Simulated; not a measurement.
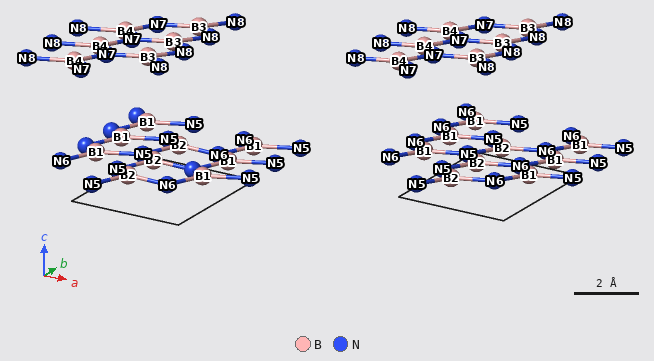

Two geometries of a free-standing layer of BN (a generated structure, set up in P1) (coarse preliminary run), drawn at one scale. One is the start of a relaxation, the other its converged end. A ball-and-stick model of the 1 × 3 repeat of the cell, outlined in the plane, without the vacuum, seen slightly off an axis.

Method: DFT PBE+D3(BJ), scalar-relativistic, plane waves, PAW. Set-up: plane-wave cutoff 420 eV; k-point mesh 6 × 6 × 1; occupations gaussian; smearing width 0.1 eV; no spin polarisation; cell and atoms relaxed; force threshold 0.025 eV/Å; at most 60 steps.

> Which of the two is the end point?

The right one is the relaxed one. The largest move relative to the cell and the layer's centre is that of N6, 0.16 Å at 31° to the normal (+c side). Largest moves by element: N 0.16 Å, B 0.13 Å. In the plane the drawn cell goes a 5.062 → 5.015 Å (−0.9 %), b 7.505 → 7.521 Å (+0.2 %). Among the contacts that change: B2–N6 1.334 → 1.448 Å, B1–N6 1.560 → 1.448 Å, B3–N8 1.543 → 1.448 Å, B1–N5 1.523 → 1.448 Å. Among the angles between lasting bonds that change: N5–B1–N6 129.2° → 120.0°, B3–N8–B4 128.8° → 120.0°, B1–N5–B2 127.8° → 120.0°. After 3 accepted moves (4 points after the start) the energy has fallen by 177 meV per atom. The largest force component goes from 6.2 to 0.0076 eV/Å. At 1 point the geometry stayed and the basis and grid were re-selected for the new cell (energy shift of 0.3 meV per atom at most each time). Cost: 100 s on 1 thread of Intel(R) Xeon(R) Processor @ 2.70GHz (shared host), peak memory 0.55 GiB.
